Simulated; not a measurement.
System: NiAs-type CdS, space group P6_3/mmc (No. 194), 4 atoms in the cell, relaxed with r2SCAN; a = 3.841 Å, c = 6.445 Å (hexagonal axes). Starting point: PBE, norm-conserving set, no spin polarisation, no spin-orbit coupling, 6×6×2 k mesh, 1071 eV cutoff, fixed occupations. Many-body step: G0W0 with empty bands 309, screening cutoff 140 eV and frequency treatment contour deformation.

In PBE the smallest gap over these k points is 0.64 eV, with direct gaps of 0.64 eV at Γ, 2.59 eV at M and 2.96 eV at K.

**What does G0W0 give?**

Over the k points that were corrected, the smallest gap goes from 0.64 eV in PBE (direct at Γ) to 1.26 eV in G0W0 (direct at Γ), a change of +0.62 eV (+98 %). Counted from the valence top, the lowest empty level moves by +0.62 eV at Γ, +0.71 eV at M and +0.68 eV at K; over the 13 points that were corrected the shifts run from +0.62 to +0.79 eV: a spread of 0.17 eV on a mean of 0.70 eV, so one scissor shift describes this level only roughly. The quasiparticle weight (renormalisation factor) lies between 0.72 and 0.79 for the top filled and first empty levels.

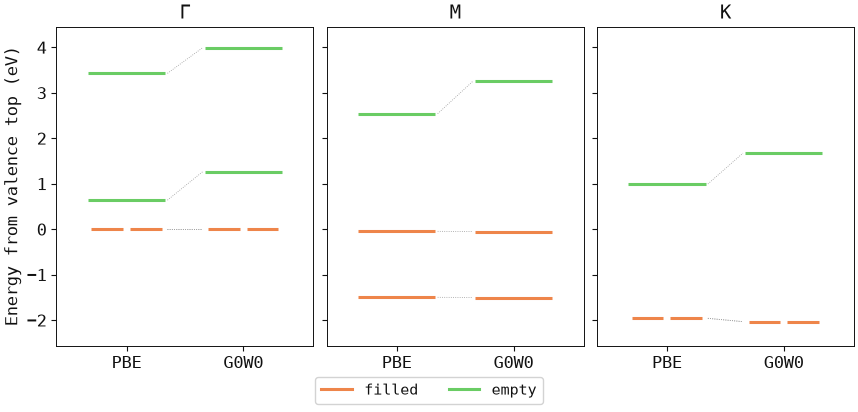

Levels at Γ, M and K in PBE and in G0W0, each set counted from its own valence top. Degenerate partners of corrected states are drawn at the same energy.

```
k point  PBE direct gap (eV)  G0W0 direct gap (eV)
      Γ                 0.64                  1.26
      M                 2.59                  3.30
      K                 2.96                  3.71
```

The k mesh is coarse (spacing up to 0.49 Å⁻¹), so the values aren't converged. The filled d shell of Cd makes such GW gaps lie low. The GW screening of so narrow a gap isn't settled on this k mesh. The usual form of CdS is wurtzite or zincblende. Bands, cutoffs and mesh are finite, so these values aren't at the basis limit.

The run behind this (4 atoms in its input) took 5.7 min of wall time on 2 threads of Intel Xeon Platinum 8375C (Ice Lake), with a peak memory of 1.4 GiB. Launch command: `dft run input.yaml --threads 2 --pin off --max-ram 3686MiB --backend cpu --events-out ev --progress --plain --runs-dir out`. The host was shared with other jobs. The program was a development build.
